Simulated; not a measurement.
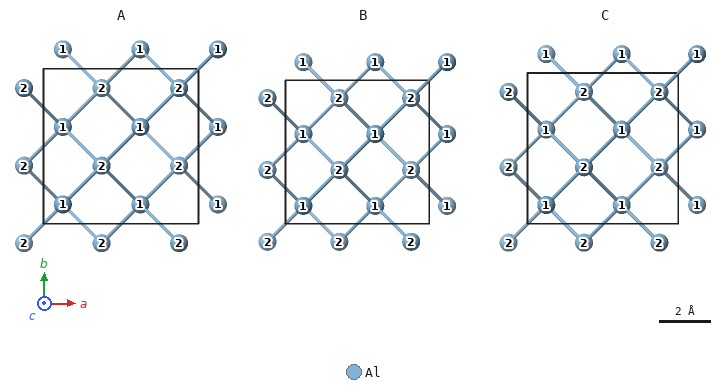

3 geometries from one relaxation of solid Al (a generated structure, set up in Fd-3m), in shuffled order. The picture is a ball-and-stick view of the conventional cell (4 times the calculation's cell), seen along the c axis. Lengths and directions refer to the drawn axes.

Phase: diamond.

Method: DFT, revPBE, plane waves (420 eV) with PAW, scalar-relativistic. Settings: plane-wave cutoff 420 eV; k-point mesh 10 × 10 × 10; occupations fermi dirac; smearing width 0.1 eV; no spin polarisation; cell and atoms relaxed; force threshold 0.01 eV/Å; at most 60 steps.

**Put them in the order of the run, from the start to the converged end.**

B, C, A. They are steps 0, 1, 6, at +193 meV per atom, +24.8 meV per atom relative to the last. No atom moves by more than 0.005 Å relative to the cell. The drawn cell changes as follows: a = b = c 5.639 → 6.085 Å (+7.9 %); the volume changes by +25.7 %. Near-neighbour distances that change, for instance: Al1–Al2 2.442 → 2.635 Å. The space group stays Fd-3m (No. 227). Over 4 accepted moves (6 points after the start) the energy falls by 193 meV per atom. All forces vanish by symmetry, so only the cell relaxes. The pressure goes from 13.01 to 0.01 GPa. At 2 points the geometry stayed and the basis and grid were re-selected for the new cell (energy shift of 3.8 meV per atom at most each time).

The revPBE relaxation behind this (2 atoms in its input) took 4.8 s of wall time on 2 threads (processor not recorded). The program was a development build.
